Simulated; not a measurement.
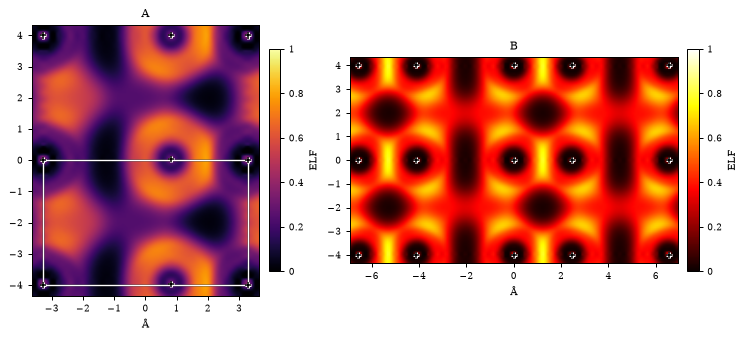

The ELF of 2 systems, each on a plane through atoms (crosses mark nuclei in the plane).

Method: DFT, PBE, plane waves, PAW.

System 1: GaAs, the (100) plane of the conventional cell. Space group P2₁; started from the wurtzite prototype, which need not be the ambient phase; changed on purpose from its base cell (shear xy strain -2.5%); computed pressure about 3 GPa in this cell.

```
Ga As
1.0
     1.95396    3.43428    0.00000
     0.00000    0.00000   -6.58457
    -3.99439    0.04993    0.00000
Ga As
2 2
Cartesian
  -0.0329 2.3060 -6.5808
  -2.0076 1.1782 -3.2885
  -0.0074 2.3066 -4.1191
  -2.0331 1.1776 -0.8268
```

System 2: Ge, the (11̄0) plane of the conventional cell. Space group P6₃/mmc; started from the 4H polytype prototype, which need not be the ambient phase; computed pressure about 3 GPa in this cell.

> Match each panel to its system.

Panel A is system 1, GaAs: the plane holds Ga and As. Ga–As (2.46 Å): the ELF peaks at about 0.80 between the atoms: a shared electron pair. Panel B is system 2, Ge: the plane holds Ge. Ge–Ge (2.45 Å): the ELF peaks at about 0.80 between the atoms (a shared electron pair).

Wall-clock times: PBE band structure (8 atoms), 14 s; PBE single point (4 atoms), 19 s. They ran on 4 threads of Arm Neoverse V1. Launch command of the longer: `dft run input.yaml --threads 4 --pin off --max-ram 4608MiB --backend cpu --events-out ev --progress --plain --runs-dir out`. Each time covers all that its run computed. The hosts were shared, and the program was a development build.
